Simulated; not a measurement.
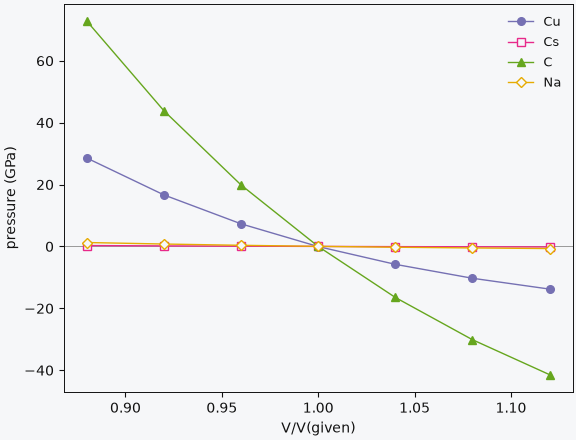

The figure shows the pressure against V/V(given), with one curve for each element, for C, Cs, Cu and Na (all in space group P6_3/mmc (No. 194)).

Calculation: plane-wave DFT, scalar-relativistic PAW made under PBE with cores redone for the functional, no dispersion; the given relaxed cell is scaled uniformly, energy at zero smearing counts from the unscaled cell, pressure at the given Fermi-Dirac smearing is positive in compression. Level: r2SCAN, no spin polarisation.

wave cutoff 500 eV.

Settings that differ: Cu: k mesh 16×16×5, smearing width 0.1 eV; Cs: k mesh 8×8×2, smearing width 0.1 eV; C: k mesh 12×12×7, smearing width 0.05 eV; Na: k mesh 11×11×3, smearing width 0.1 eV; V(given) differs: Cu 11.45 Å³/atom, Cs 124.03 Å³/atom, C 5.66 Å³/atom, Na 37.71 Å³/atom.

**For Cu: how does the pressure vary with V/V(given)?**

It falls from 28.55 GPa at V/V(given) 0.88 to −13.78 GPa at 1.12, and changes sign near 1.00.

**For Cs: how does the pressure vary with V/V(given)?**

It falls from 0.29 GPa at V/V(given) 0.88 to −0.16 GPa at 1.12, and changes sign near 1.01.

**For C: how does the pressure vary with V/V(given)?**

It falls from 73 GPa at V/V(given) 0.88 to −41 GPa at 1.12, and changes sign near 1.00.

Limits of the calculation: bonds stretch with the cell, so the curve is stiffer than the relaxed crystal (C).

Timing: 28 timed runs behind this (r2SCAN equation of state; inputs of 4 atoms) took 3.2 to 75 s of wall time each (median 26 s), on one thread of Intel Xeon Platinum 8259CL (Skylake/Cascade Lake). Launch command: `dft run input.yaml --threads 1 --pin off --max-ram 3584MiB --backend cpu --events-out ev --progress --plain --runs-dir out`. The hosts were shared, so the times are rough. The program was a development build.
